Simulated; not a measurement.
## MgI₂: geometry relaxation (part 1 of 2)

- system: MgI₂ (I4/mmm, 3 atoms in the cell)
- method: DFT PBE, scalar-relativistic, plane waves, PAW, no spin polarisation

The structure was built on a prototype by a generator; it need not be a known phase. It belongs to a series of runs on one base structure; here: MoSi2 (C11b) type (I4/mmm, No. 139). Figures and captions count atoms from 1; the log counts them from 0 in places.

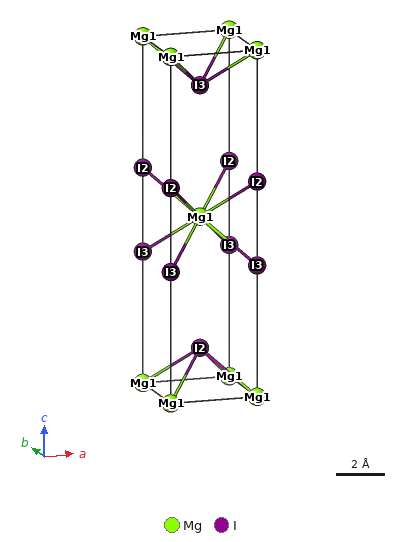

Fig. 1: The input geometry (ball-and-stick view of the cell 2 times as large as that of the calculation, set on its symmetry axes, seen slightly off an axis; atoms are numbered from 1 in the order of the input). Near neighbours in the crystal (not all of them lie inside the picture): Mg has 8 I at 3.23 Å; I has 4 Mg at 3.23 Å.

Results in brief:

| quantity | value |
| --- | --- |
| outcome | converged |
| space group (tolerance 0.01 Å) | I4/mmm (139) |
| electrons treated | 44 |
| free energy | −16951.4642 eV |
| Fermi energy | 5.172 eV |
| gap on the k-point mesh | 0.36 eV |
| pressure | 0.00 GPa |
| final volume | 111.42 Å³ |
| largest force (length of the vector) at the end | 0.003 eV/Å |
| final cell | a = 8.214 Å, b = 8.214 Å, c = 8.214 Å, α = 153.34°, β = 153.34°, γ = 38.06° |
| hardware | 1 thread of Arm Neoverse V1, 112 GiB of memory available, shared host |
| wall time | 6.9 min |
| peak memory | 0.78 GiB |

The input:
```yaml
crystal:
  lattice:
    - [-1.8966864881, 1.8966864881, 7.4552272998]
    - [1.8966864881, -1.8966864881, 7.4552272998]
    - [1.8966864881, 1.8966864881, -7.4552272998]
  atoms:
    - { symbol: Mg, position: [0.0, 0.0, 0.0] }
    - { symbol: I, position: [0.6211174398, 0.6211174398, 0.0] }
    - { symbol: I, position: [0.3788825602, 0.3788825602, 0.0] }
basis:
  ecutwfc: 420
kpoints:
  mp_grid: { grid: [14, 14, 14] }
hamiltonian:
  xc: pbe
scf:
  occupations: { method: gaussian, width: 0.02 }
output:
  forces: true
  stress: true
  eigenvalues: true
  write_density: true
  write_potential: true
  elf: true
  volumetric_format: npy
relax:
  adjacent_minimum: "off"
  f_tol: 0.01
  max_steps: 80
  cell: { stress_tol: 0.05 }
```

Launch command:
```bash
dft run input.yaml --threads 1 --pin off --max-ram 2560MiB --backend cpu --events-out ev --progress --plain --runs-dir out
```

Output:
```
basis.fft_grid_basis auto: the FFT boxes are laid along the combinations [[1, -1, 0], [0, 1, 0], [1, 0, 1]] of the cell's own vectors, 5.365, 7.923 and 3.793 Å long. The dense box has 36×54×27 points. Along the cell's own vectors, as sized, it would have 54×54×54, 3.00 times as many. Of the 16 symmetry operations that the crystal satisfies within crystal.symmetry.tolerance (time reversal apart; of a slab, those that keep its plane) the dense box along the cell's own vectors carries 16, and the one as laid loses 14 of those. basis.fft_grid_basis: typed keeps the cell's own vectors: state it where this run's energies or levels are differenced outside the engine with another run's, or held beside a run that keeps those vectors. Those combinations have planes normal to reciprocal vector 3, as the cell's own vectors have. Each planar average written beside output.write_density, output.write_potential has a row for each plane of the box: 27. The volumetric files lie along those combinations, not along the cell's own vectors: a cube or XSF file states them, and fields.json those of NumPy files.
Engine: dft, aarch64-unknown-linux-gnu
Pseudopotentials: kind: paw
Pseudopotential: Mg, paw, valence charge 10, recommended cutoff 420 eV (normal), Mg.paw
Pseudopotential: I, paw, valence charge 17, recommended cutoff 420 eV (normal), I.paw
Functional definition: PBE
  parameter kappa = 0.804
  parameter beta = 0.06672455060314922
  exchange = pbe_x(kappa = kappa, mu = beta*pi^2/3)
  correlation = pbe_c(beta = beta)
Crystal: 3 atoms, lattice volume = 107.278 Å³
Basis set: ecut = 420 eV, 2093 PW (Γ), FFT grids on a1−a2, a2, a1+a3, exchange–correlation on 72×108×54 points (8 copies of the dense FFT grid, shifted against one another)
Bands: 27, of which v1, the nominal top of the filled ones, is band 22 counted from 1 (21 counted from 0)
Symmetry: 16 space group operations
Space group: I4/mmm (ITA 139), of the structure as read, at distance tolerance 4.8e-5 Å
k-points: 244 of 2744
Non-local potential: Mg, projectors of the file, l = 0: 3, l = 1: 2, l = 2: 1
Non-local potential: I, projectors of the file, l = 0: 2, l = 1: 2, l = 2: 2, l = 3: 2
PAW form: soft (Blöchl's): semilocal exchange-correlation on the pseudo side does not see the compensation charge
PAW one-centre angular grid: Mg, 110 points (default); XC on 64 Gauss nodes
PAW one-centre angular grid: I, 590 points (default); XC on 64 Gauss nodes
Initial density: superposition of atomic densities (neutral atoms: chi_scale 0, normalization atom), corrected by the library's trained network
Initial wavefunctions: pseudopotential atomic-orbital guess
Functional: x = pbe(κ = 0.804, μ = 0.2195149727645171), c = pbe(β = 0.06672455060314922)
SCF iter   1: F=—  HF=-16951.464087 eV  |F-HF|=—  |Δ(HF+E_count)|=         —  Δρ=1.54e-3  dr2=7.31e-3  ethr=1.77e-3  ⟨swp⟩=8.5  Hψ=33207  notcnv=0
preconditioner: auto → Resta (q_TF=auto, 2.352 Å⁻¹)  ε∞=3.3  [insulator: Δε(μ)=0.428 eV  Ē_g=9.391 eV  σ=0.020 eV  W_gap=1.00  n_scr=24 (ndim 8)  ℏωp=14.3 eV  f_vac=0.133  D(μ)=0.00/eV (n_scr^D=0)  ε∞_Penn≈3.3]
SCF iter   2: F=—  HF=-16951.462088 eV  |F-HF|=—  |Δ(HF+E_count)|=   2.00e-3  Δρ=6.76e-4  dr2=5.91e-4  ethr=1.66e-5  ⟨swp⟩=3.7  Hψ=14699  notcnv=0  defer=244
SCF iter   3: F=—  HF=-16951.462145 eV  |F-HF|=—  |Δ(HF+E_count)|=   5.64e-5  Δρ=3.12e-4  dr2=1.25e-4  ethr=1.34e-6  ⟨swp⟩=2.6  Hψ=10734  notcnv=0  defer=244
SCF iter   4: F=—  HF=-16951.462194 eV  |F-HF|=—  |Δ(HF+E_count)|=   4.92e-5  Δρ=6.61e-5  dr2=5.82e-6  ethr=2.84e-7  ⟨swp⟩=2.0  Hψ=7826  notcnv=0  defer=244
SCF iter   5: F=—  HF=-16951.462190 eV  |F-HF|=—  |Δ(HF+E_count)|=   4.38e-6  Δρ=1.58e-5  dr2=4.22e-7  ethr=1.32e-8  ⟨swp⟩=2.0  Hψ=8282  notcnv=0  defer=244
SCF iter   6: F=-16951.462190 eV  HF=-16951.462190 eV  |F-HF|=7.12e-9  |Δ(HF+E_count)|=   1.56e-7  Δρ=5.56e-6  dr2=5.65e-8  ethr=2.27e-10  ⟨swp⟩=14.4  Hψ=50386  notcnv=0
SCF 1 converged in 6 iterations: F = -16951.462190 eV  dr2 = 5.65e-8
  greatest PAW one-centre occupation: 1.000 electrons in one spin orbital (limit 2), on the Mg atom at site 0 (counted from 0), in its partial waves of l = 0
relax step   1: F+E_penalty+E_count = -16951.46218978 eV  Δ(F+E_penalty+E_count) = +0.000e0 eV  max|allowed force component| = 1.858e-2 eV/Å  Δτ_max = 0.0000 Å  P = +0.015 GPa  Ω = 107.278 Å³  (6 SCF iters, dr2 threshold 1.00e-7 eV, accepted)
Crystal: 3 atoms, lattice volume = 107.375 Å³
Basis set: ecut = 420 eV, 2069 PW (Γ), FFT grids on a1−a2, a2, a1+a3, exchange–correlation on 72×108×54 points (8 copies of the dense FFT grid, shifted against one another)
Initial density: handed on by an earlier stage of this run
Initial wavefunctions: those handed on with the density
iter 1 solved again at ethr=3.00e-7 eV; its pass at ethr=3.10e-3 eV (dr2=1.32e-4 eV) is discarded
SCF iter   1: F=—  HF=-16951.462547 eV  |F-HF|=—  |Δ(HF+E_count)|=         —  Δρ=2.01e-4  dr2=1.25e-4  ethr=3.00e-7  ⟨swp⟩=3.0  Hψ=38230  notcnv=0
preconditioner: auto → Resta (q_TF=auto, 2.351 Å⁻¹)  ε∞=3.3  [insulator: Δε(μ)=0.368 eV  Ē_g=9.361 eV  σ=0.020 eV  W_gap=1.00  n_scr=24 (ndim 8)  ℏωp=14.3 eV  f_vac=0.136  D(μ)=0.00/eV (n_scr^D=0)  ε∞_Penn≈3.3]
SCF iter   2: F=—  HF=-16951.462520 eV  |F-HF|=—  |Δ(HF+E_count)|=   2.62e-5  Δρ=1.09e-4  dr2=1.73e-5  ethr=2.85e-7  ⟨swp⟩=2.0  Hψ=7591  notcnv=0
SCF iter   3: F=—  HF=-16951.462520 eV  |F-HF|=—  |Δ(HF+E_count)|=   1.20e-7  Δρ=3.66e-5  dr2=2.16e-6  ethr=3.93e-8  ⟨swp⟩=2.0  Hψ=7950  notcnv=0
SCF iter   4: F=—  HF=-16951.462521 eV  |F-HF|=—  |Δ(HF+E_count)|=   5.26e-7  Δρ=1.07e-5  dr2=2.10e-7  ethr=4.91e-9  ⟨swp⟩=2.3  Hψ=9191  notcnv=0
SCF iter   5: F=-16951.462521 eV  HF=-16951.462521 eV  |F-HF|=1.26e-8  |Δ(HF+E_count)|=   8.75e-8  Δρ=3.60e-6  dr2=1.46e-8  ethr=3.51e-10  ⟨swp⟩=10.2  Hψ=43830  notcnv=0
SCF 2 converged in 5 iterations: F = -16951.462521 eV  dr2 = 1.46e-8
relax step   2: F+E_penalty+E_count = -16951.46252099 eV  Δ(F+E_penalty+E_count) = -3.312e-4 eV  max|allowed force component| = 3.678e-2 eV/Å  Δτ_max = 0.0007 Å  P = +0.007 GPa  Ω = 107.375 Å³  energy of the carried Pulay correction = -7.690e-6 eV  (5 SCF iters, dr2 threshold 1.55e-7 eV, accepted)
Crystal: 3 atoms, lattice volume = 107.827 Å³
Basis set: ecut = 420 eV, 2085 PW (Γ), FFT grids on a1−a2, a2, a1+a3, exchange–correlation on 72×108×54 points (8 copies of the dense FFT grid, shifted against one another)
iter 1 solved again at ethr=6.19e-7 eV; its pass at ethr=3.10e-3 eV (dr2=2.72e-4 eV) is discarded
SCF iter   1: F=—  HF=-16951.463056 eV  |F-HF|=—  |Δ(HF+E_count)|=         —  Δρ=3.82e-4  dr2=3.00e-4  ethr=6.19e-7  ⟨swp⟩=2.2  Hψ=37472  notcnv=0
preconditioner: auto → Resta (q_TF=auto, 2.350 Å⁻¹)  ε∞=3.3  [insulator: Δε(μ)=0.373 eV  Ē_g=9.363 eV  σ=0.020 eV  W_gap=1.00  n_scr=24 (ndim 8)  ℏωp=14.3 eV  f_vac=0.141  D(μ)=0.00/eV (n_scr^D=0)  ε∞_Penn≈3.3]
SCF iter   2: F=—  HF=-16951.462993 eV  |F-HF|=—  |Δ(HF+E_count)|=   6.34e-5  Δρ=2.04e-4  dr2=2.91e-5  ethr=6.19e-7  ⟨swp⟩=2.2  Hψ=8403  notcnv=0
SCF iter   3: F=—  HF=-16951.462979 eV  |F-HF|=—  |Δ(HF+E_count)|=   1.41e-5  Δρ=6.78e-5  dr2=4.20e-6  ethr=6.60e-8  ⟨swp⟩=2.0  Hψ=7962  notcnv=0
SCF iter   4: F=—  HF=-16951.462978 eV  |F-HF|=—  |Δ(HF+E_count)|=   2.02e-8  Δρ=1.39e-5  dr2=2.76e-7  ethr=9.54e-9  ⟨swp⟩=2.0  Hψ=8655  notcnv=0
SCF iter   5: F=-16951.462979 eV  HF=-16951.462979 eV  |F-HF|=2.51e-8  |Δ(HF+E_count)|=   4.92e-8  Δρ=4.38e-6  dr2=2.65e-8  ethr=1.92e-10  ⟨swp⟩=10.4  Hψ=45174  notcnv=0
SCF 3 converged in 5 iterations: F = -16951.462979 eV  dr2 = 2.65e-8
relax step   3: F+E_penalty+E_count = -16951.46297857 eV  Δ(F+E_penalty+E_count) = -4.576e-4 eV  max|allowed force component| = 1.615e-2 eV/Å  Δτ_max = 0.0098 Å  P = +0.027 GPa  Ω = 107.827 Å³  energy of the carried Pulay correction = -4.343e-5 eV  (5 SCF iters, dr2 threshold 8.46e-8 eV, accepted)
Crystal: 3 atoms, lattice volume = 109.649 Å³
Basis set: ecut = 420 eV, 2157 PW (Γ), FFT grids on a1−a2, a2, a1+a3, exchange–correlation on 72×108×54 points (8 copies of the dense FFT grid, shifted against one another)
iter 1 solved again at ethr=6.14e-6 eV; its pass at ethr=3.10e-3 eV (dr2=2.70e-3 eV) is discarded
SCF iter   1: F=—  HF=-16951.464274 eV  |F-HF|=—  |Δ(HF+E_count)|=         —  Δρ=1.07e-3  dr2=2.93e-3  ethr=6.14e-6  ⟨swp⟩=2.0  Hψ=42747  notcnv=0
preconditioner: auto → Resta (q_TF=auto, 2.343 Å⁻¹)  ε∞=3.3  [insulator: Δε(μ)=0.396 eV  Ē_g=9.350 eV  σ=0.020 eV  W_gap=1.00  n_scr=20 (ndim 8)  ℏωp=14.2 eV  f_vac=0.154  D(μ)=0.00/eV (n_scr^D=0)  ε∞_Penn≈3.3]
SCF iter   2: F=—  HF=-16951.463647 eV  |F-HF|=—  |Δ(HF+E_count)|=   6.27e-4  Δρ=5.73e-4  dr2=2.49e-4  ethr=6.14e-6  ⟨swp⟩=2.2  Hψ=9210  notcnv=0
SCF iter   3: F=—  HF=-16951.463610 eV  |F-HF|=—  |Δ(HF+E_count)|=   3.73e-5  Δρ=2.08e-4  dr2=3.96e-5  ethr=5.66e-7  ⟨swp⟩=2.0  Hψ=7740  notcnv=0
SCF iter   4: F=—  HF=-16951.463606 eV  |F-HF|=—  |Δ(HF+E_count)|=   3.67e-6  Δρ=4.99e-5  dr2=3.07e-6  ethr=8.99e-8  ⟨swp⟩=2.0  Hψ=8614  notcnv=0
SCF iter   5: F=—  HF=-16951.463606 eV  |F-HF|=—  |Δ(HF+E_count)|=   2.39e-7  Δρ=1.32e-5  dr2=2.32e-7  ethr=6.99e-9  ⟨swp⟩=2.0  Hψ=11772  notcnv=0
SCF iter   6: F=—  HF=-16951.463606 eV  |F-HF|=—  |Δ(HF+E_count)|=   3.40e-7  Δρ=3.20e-6  dr2=1.69e-8  ethr=3.70e-11  ⟨swp⟩=8.0  Hψ=44657  notcnv=0
SCF iter   7: F=-16951.463606 eV  HF=-16951.463606 eV  |F-HF|=1.40e-9  |Δ(HF+E_count)|=   1.24e-8  Δρ=8.21e-7  dr2=9.36e-10  ethr=3.70e-11  ⟨swp⟩=8.0  Hψ=33978  notcnv=0
SCF 4 converged in 7 iterations: F = -16951.463606 eV  dr2 = 9.36e-10
relax step   4: F+E_penalty+E_count = -16951.46360624 eV  Δ(F+E_penalty+E_count) = -6.277e-4 eV  max|allowed force component| = 1.248e-2 eV/Å  Δτ_max = 0.0255 Å  P = -0.058 GPa  Ω = 109.649 Å³  energy of the carried Pulay correction = -1.861e-4 eV  (7 SCF iters, dr2 threshold 1.63e-8 eV, accepted)
Crystal: 3 atoms, lattice volume = 110.851 Å³
Basis set: ecut = 420 eV, 2189 PW (Γ), FFT grids on a1−a2, a2, a1+a3, exchange–correlation on 72×108×54 points (8 copies of the dense FFT grid, shifted against one another)
iter 1 solved again at ethr=2.96e-6 eV; its pass at ethr=3.10e-3 eV (dr2=1.30e-3 eV) is discarded
SCF iter   1: F=—  HF=-16951.464154 eV  |F-HF|=—  |Δ(HF+E_count)|=         —  Δρ=8.99e-4  dr2=1.40e-3  ethr=2.96e-6  ⟨swp⟩=2.0  Hψ=43790  notcnv=0
preconditioner: auto → Resta (q_TF=auto, 2.339 Å⁻¹)  ε∞=3.3  [insulator: Δε(μ)=0.379 eV  Ē_g=9.343 eV  σ=0.020 eV  W_gap=1.00  n_scr=20 (ndim 8)  ℏωp=14.1 eV  f_vac=0.165  D(μ)=0.00/eV (n_scr^D=0)  ε∞_Penn≈3.3]
SCF iter   2: F=—  HF=-16951.463875 eV  |F-HF|=—  |Δ(HF+E_count)|=   2.80e-4  Δρ=4.83e-4  dr2=1.47e-4  ethr=2.96e-6  ⟨swp⟩=2.2  Hψ=8986  notcnv=0
SCF iter   3: F=—  HF=-16951.463864 eV  |F-HF|=—  |Δ(HF+E_count)|=   1.08e-5  Δρ=1.60e-4  dr2=2.01e-5  ethr=3.35e-7  ⟨swp⟩=2.0  Hψ=7943  notcnv=0
SCF iter   4: F=—  HF=-16951.463867 eV  |F-HF|=—  |Δ(HF+E_count)|=   3.52e-6  Δρ=2.31e-5  dr2=8.19e-7  ethr=4.57e-8  ⟨swp⟩=2.0  Hψ=8502  notcnv=0
SCF iter   5: F=—  HF=-16951.463868 eV  |F-HF|=—  |Δ(HF+E_count)|=   2.95e-7  Δρ=7.83e-6  dr2=9.18e-8  ethr=1.86e-9  ⟨swp⟩=2.4  Hψ=11120  notcnv=0
SCF iter   6: F=-16951.463868 eV  HF=-16951.463868 eV  |F-HF|=5.17e-9  |Δ(HF+E_count)|=   1.21e-7  Δρ=1.60e-6  dr2=3.68e-9  ethr=3.77e-11  ⟨swp⟩=10.9  Hψ=40897  notcnv=0
SCF 5 converged in 6 iterations: F = -16951.463868 eV  dr2 = 3.68e-9
relax step   5: F+E_penalty+E_count = -16951.46386774 eV  Δ(F+E_penalty+E_count) = -2.615e-4 eV  max|allowed force component| = 2.259e-3 eV/Å  Δτ_max = 0.0226 Å  P = -0.017 GPa  Ω = 110.851 Å³  energy of the carried Pulay correction = -2.789e-4 eV  (6 SCF iters, dr2 threshold 1.66e-8 eV, accepted)
Crystal: 3 atoms, lattice volume = 111.419 Å³
Basis set: ecut = 420 eV, 2197 PW (Γ), FFT grids on a1−a2, a2, a1+a3, exchange–correlation on 72×108×54 points (8 copies of the dense FFT grid, shifted against one another)
iter 1 solved again at ethr=6.25e-7 eV; its pass at ethr=3.10e-3 eV (dr2=2.75e-4 eV) is discarded
SCF iter   1: F=—  HF=-16951.463929 eV  |F-HF|=—  |Δ(HF+E_count)|=         —  Δρ=4.19e-4  dr2=2.72e-4  ethr=6.25e-7  ⟨swp⟩=3.0  Hψ=39521  notcnv=0
preconditioner: auto → Resta (q_TF=auto, 2.337 Å⁻¹)  ε∞=3.3  [insulator: Δε(μ)=0.369 eV  Ē_g=9.340 eV  σ=0.020 eV  W_gap=1.00  n_scr=20 (ndim 8)  ℏωp=14.1 eV  f_vac=0.170  D(μ)=0.00/eV (n_scr^D=0)  ε∞_Penn≈3.3]
SCF iter   2: F=—  HF=-16951.463878 eV  |F-HF|=—  |Δ(HF+E_count)|=   5.01e-5  Δρ=2.26e-4  dr2=2.93e-5  ethr=6.18e-7  ⟨swp⟩=2.4  Hψ=9178  notcnv=0
SCF iter   3: F=—  HF=-16951.463884 eV  |F-HF|=—  |Δ(HF+E_count)|=   5.37e-6  Δρ=7.53e-5  dr2=4.34e-6  ethr=6.66e-8  ⟨swp⟩=2.0  Hψ=7832  notcnv=0
SCF iter   4: F=—  HF=-16951.463883 eV  |F-HF|=—  |Δ(HF+E_count)|=   4.71e-7  Δρ=1.27e-5  dr2=2.22e-7  ethr=9.87e-9  ⟨swp⟩=2.0  Hψ=8580  notcnv=0
SCF iter   5: F=—  HF=-16951.463883 eV  |F-HF|=—  |Δ(HF+E_count)|=   8.70e-8  Δρ=4.05e-6  dr2=2.29e-8  ethr=5.05e-10  ⟨swp⟩=2.0  Hψ=11372  notcnv=0
SCF iter   6: F=—  HF=-16951.463883 eV  |F-HF|=—  |Δ(HF+E_count)|=   3.10e-8  Δρ=8.81e-7  dr2=1.36e-9  ethr=5.21e-11  ⟨swp⟩=2.0  Hψ=8487  notcnv=0
SCF iter   7: F=—  HF=-16951.463883 eV  |F-HF|=—  |Δ(HF+E_count)|=   1.43e-9  Δρ=1.91e-7  dr2=4.44e-11  ethr=3.10e-12  ⟨swp⟩=2.0  Hψ=11956  notcnv=0
SCF iter   8: F=-16951.463883 eV  HF=-16951.463883 eV  |F-HF|=1.09e-11  |Δ(HF+E_count)|=  6.91e-11  Δρ=8.17e-8  dr2=8.77e-12  ethr=1.00e-12  ⟨swp⟩=6.9  Hψ=30796  notcnv=0
SCF 6 converged in 8 iterations: F = -16951.463883 eV  dr2 = 8.77e-12
relax step   6: F+E_penalty+E_count = -16951.46388348 eV  Δ(F+E_penalty+E_count) = -1.575e-5 eV  max|allowed force component| = 3.121e-3 eV/Å  Δτ_max = 0.0104 Å  P = +0.004 GPa  Ω = 111.419 Å³  energy of the carried Pulay correction = -3.224e-4 eV  (8 SCF iters, accepted)
Basis set: ecut = 420 eV, 2197 PW (Γ), FFT grids on a1−a2, a2, a1+a3, exchange–correlation on 72×120×54 points (8 copies of the dense FFT grid, shifted against one another)
Initial wavefunctions: pseudopotential atomic-orbital guess (no wavefunctions were taken with the density)
iter 1 solved again at ethr=6.05e-7 eV; its pass at ethr=3.10e-3 eV (dr2=2.66e-4 eV) is discarded
```
